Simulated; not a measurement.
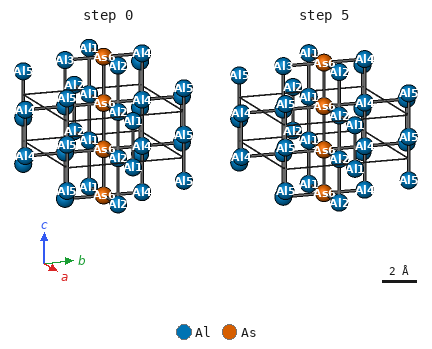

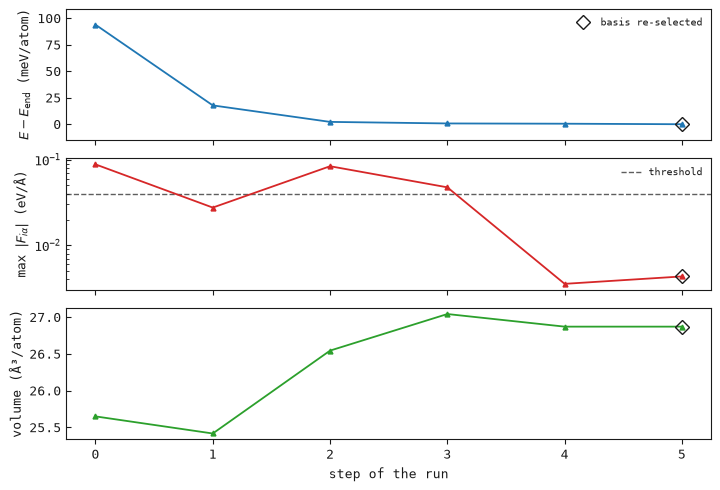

First and last geometry of a relaxation of solid Al5As (a generated structure, set up in P4/mmm) (coarse preliminary run), with the history of the run. Style: ball-and-stick. Shown: the cell of the calculation, slightly off an axis.

Method: DFT PBE, scalar-relativistic, plane waves, PAW.

The input:
```yaml
crystal:
  lattice:
    - [7.3922340527, 0.0, 0.0]
    - [0.0, 7.3922340527, 0.0]
    - [0.0, 0.0, 2.8163878814]
  atoms:
    - { symbol: Al, position: [0.1699801567, 0.5, 0.0] }
    - { symbol: Al, position: [0.8300198433, 0.5, 0.0] }
    - { symbol: Al, position: [0.5, 0.1699801567, 0.0] }
    - { symbol: Al, position: [0.5, 0.8300198433, 0.0] }
    - { symbol: Al, position: [0.0, 0.0, 0.5] }
    - { symbol: As, position: [0.5, 0.5, 0.0] }
basis:
  ecutwfc: 420
kpoints:
  mp_grid: { grid: [4, 4, 6] }
hamiltonian:
  xc: pbe
scf:
  occupations: { method: gaussian, width: 0.1 }
  lower_state_search: "off"
output:
  forces: true
  stress: true
  eigenvalues: true
relax:
  adjacent_minimum: "off"
  f_tol: 0.04
  max_steps: 70
  cell: { stress_tol: 0.4 }
```

Launched with:
```bash
dft run input.yaml --threads 1 --pin off --max-ram 2560MiB --backend cpu --events-out ev --progress --plain --runs-dir out
```

What do the curves and the structures tell?

It converged. The atoms keep their places relative to the cell (all moves are under 0.005 Å). The volume changes by +4.8 %, with a = b 7.392 → 7.798 Å (+5.5 %), c 2.816 → 2.651 Å (−5.9 %). Among the contacts that change: Al1–Al1 2.816 → 2.651 Å, As6–As6 2.816 → 2.651 Å, Al1–Al2 2.513 → 2.653 Å, Al1–As6 2.440 → 2.573 Å. The space group stays P4/mmm (No. 123). The energy falls by 94.0 meV per atom in 4 accepted moves (5 points after the start). The largest force component goes from 0.088 to 0.0043 eV/Å. Pressure: 0.30 GPa at the start and 0.02 GPa at the end. At 1 point the geometry stayed and the basis and grid were re-selected for the new cell (energy shift of 0.5 meV per atom at most each time).

Limits of the set-up: the k-point mesh may be coarse for a cell with partly filled bands.

The PBE cell relaxation behind this (6 atoms in its input) took 38 s of wall time on one thread of Arm Neoverse V1, with a peak memory of 0.4 GiB. The host was shared, and the program was a development build.
